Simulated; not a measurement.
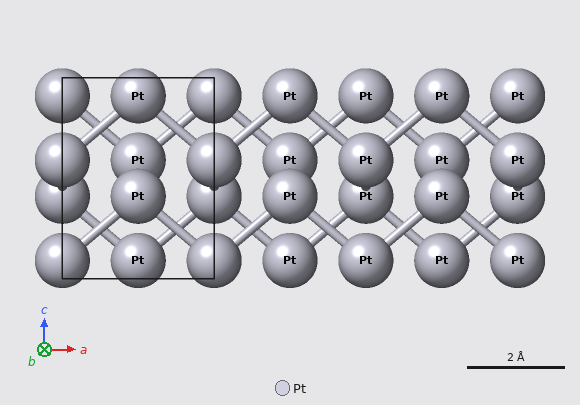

Starting structure of solid Pt (built on the black phosphorus_64 type) (coarse preliminary run). The picture is a ball-and-stick view of the conventional cell (2 times the calculation's cell), repeated 3 × 1 × 1 with one cell outlined, seen along the b axis. Lengths and directions refer to the drawn axes.

Case: black phosphorus type (Cmce, No. 64).

All numbers below come from DFT PBE, scalar-relativistic, plane waves, PAW.

The input:
```yaml
crystal:
  lattice:
    - [1.5794096832, -5.0102119859, 0.0]
    - [1.5794096832, 5.0102119859, 0.0]
    - [0.0, 0.0, 4.1799482854]
  atoms:
    - { symbol: Pt, position: [0.098, 0.902, 0.91] }
    - { symbol: Pt, position: [0.598, 0.402, 0.59] }
    - { symbol: Pt, position: [0.902, 0.098, 0.09] }
    - { symbol: Pt, position: [0.402, 0.598, 0.41] }
basis:
  ecutwfc: 420
kpoints:
  mp_grid: { grid: [6, 6, 4] }
hamiltonian:
  xc: pbe
scf:
  occupations: { method: gaussian, width: 0.1 }
  lower_state_search: "off"
output:
  forces: true
  stress: true
  eigenvalues: true
relax:
  adjacent_minimum: "off"
  f_tol: 0.04
  max_steps: 70
  cell: { stress_tol: 0.4 }
```

### Predict the outcome.

After 8 accepted moves (10 points after the start) the energy has fallen by 4542 meV per atom. Largest force component: 16 eV/Å at the start, 0.004 eV/Å at the end. The pressure goes from 150.74 to −0.04 GPa. At 2 points the geometry stayed and the basis and grid were re-selected for the new cell (energy shift of 1.8 meV per atom at most each time). The largest moves relative to the cell, 0.54 Å, are those of Pt1, Pt2, Pt3 and Pt4. Pt2 goes along [0 −1 −3]. Cell: a 3.159 → 2.731 Å (−13.6 %), b 10.020 → 10.039 Å (+0.2 %), c 4.180 → 4.748 Å (+13.6 %). Volume −1.6 %. Among the contacts that change: Pt1–Pt3 3.513 → 2.760 Å, Pt1–Pt2 2.070 → 2.738 Å, Pt1–Pt3 (another image) 2.103 → 2.620 Å, Pt1–Pt2 (another image) 3.252 → 2.738 Å. New near contacts form: Pt1–Pt3 (3.51 → 2.76 Å), Pt2–Pt4 (3.51 → 2.76 Å). Bond angles that change, for instance: Pt2–Pt1–Pt2 99.5° → 59.8°, Pt2–Pt1–Pt3 103.4° → 90.0°. The space group (tolerance 0.01 Å) goes from Cmce (No. 64) to Fmmm (No. 69).

History of the run:

```
step  E − E(0), meV/atom  largest force component, eV/Å  pressure, GPa  volume, Å³/atom                      note
   0                0.00                        15.6874         150.74           16.538                          
   1            -3337.22                         4.7631          24.10           18.428                          
   2            -4100.68                         2.2843           6.03           17.019                          
   3            -4362.21                         0.2244           8.98           15.996                          
   4            -4481.37                         0.0189           3.10           16.129                          
   5            -4538.91                         0.1113           1.40           16.157                          
   6            -4539.83                         0.0125           0.07           16.243                          
   7            -4539.86                         0.0022           0.00           16.247                          
   8            -4541.68                         0.0025           0.26           16.247  same geometry, new basis
   9            -4541.74                         0.0040          -0.04           16.268                          
  10            -4541.75                         0.0040          -0.04           16.268  same geometry, new basis
```

The structure at the end:

```
CELL_PARAMETERS angstrom
1.36532 -5.01935 0.00000
1.36532 5.01935 0.00000
0.00000 0.00000 4.74763
ATOMIC_POSITIONS crystal
Pt 0.13051 0.86949 0.00000
Pt 0.63051 0.36949 0.50000
Pt 0.86949 0.13051 0.00000
Pt 0.36949 0.63051 0.50000
```

After the run, drawn alike:

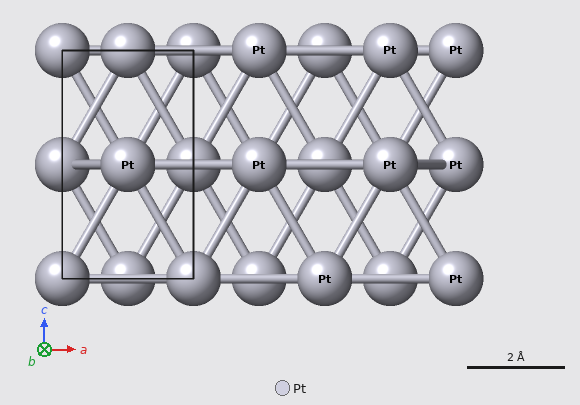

Limits of the set-up: the k-point mesh may be coarse for a cell with partly filled bands.

Time and hardware: the PBE cell relaxation behind this (4 atoms in its input) took 29 s of wall time on one thread (processor not recorded). The program was a development build.
